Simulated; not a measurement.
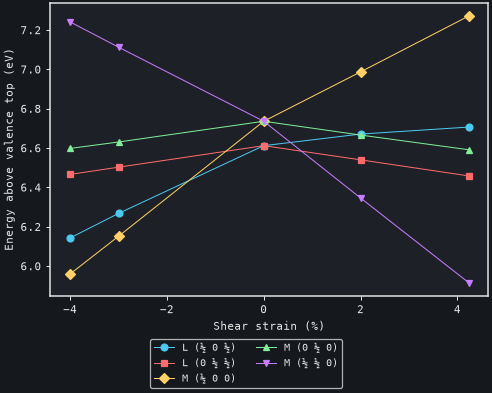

Lowest conduction level at each named k point, counted from the valence-band top at Γ.

System: wurtzite BN, space group P6_3mc (No. 186), 4 atoms in the cell, relaxed with r2SCAN; unstrained, a = 2.544 Å, c = 4.208 Å (hexagonal axes). The cell is sheared in the xy plane (engineering strain), and the atoms are relaxed again with r2SCAN. Points keep the names of the unstrained cell; those that the strain makes unlike carry their reduced coordinates. Computed with an electronic-structure code: PBE, built-in PAW set, no spin polarisation, no spin-orbit coupling, 12×12×6 k mesh, 420 eV cutoff, Fermi-Dirac smearing of 0.02 eV.

Q: How does the strain split the M points of the conduction band?

A: Unstrained, the M points are equivalent. At +4.23 % the lowest conduction level is 5.92 eV at M (½ ½ 0), 6.59 eV at M (0 ½ 0) and 7.27 eV at M (½ 0 0) above the valence top, a splitting of 1.35 eV, or 320 meV for each 1 % of strain on average.

The values:
| strain | L (½ 0 ½) (eV) | L (0 ½ ½) (eV) | M (½ 0 0) (eV) | M (0 ½ 0) (eV) | M (½ ½ 0) (eV) |
| --- | --- | --- | --- | --- | --- |
| −4 % | 6.14 | 6.47 | 5.96 | 6.60 | 7.24 |
| −3 % | 6.27 | 6.50 | 6.15 | 6.63 | 7.11 |
| 0 % | 6.61 | 6.61 | 6.74 | 6.74 | 6.74 |
| +2 % | 6.67 | 6.54 | 6.99 | 6.67 | 6.35 |
| +4.23 % | 6.71 | 6.46 | 7.27 | 6.59 | 5.92 |

The smallest gap over all k points computed is 5.05, 5.09, 5.21, 5.13 and 5.04 eV in turn; it lies up to 1.40 eV under the lowest value plotted. The strain splits the twofold valence top at Γ, and levels count from its highest part. LDA, GGA and most meta-GGA functionals understate gaps. The usual form of BN is layered hexagonal.

Cost: 5 timed runs behind this (PBE single point; inputs of 4 atoms) took 2.7 to 8.2 s of wall time each (median 4.5 s), on 2 to 4 threads of Arm Neoverse V2 or Intel Xeon at 2.5 GHz (Skylake/Cascade Lake), where recorded. Launch command of the longest: `dft run input.yaml --threads 4 --pin off --max-ram 4608MiB --backend cpu --events-out ev --progress --plain --runs-dir out`. Some hosts were shared, so the times are rough. The program was a development build.
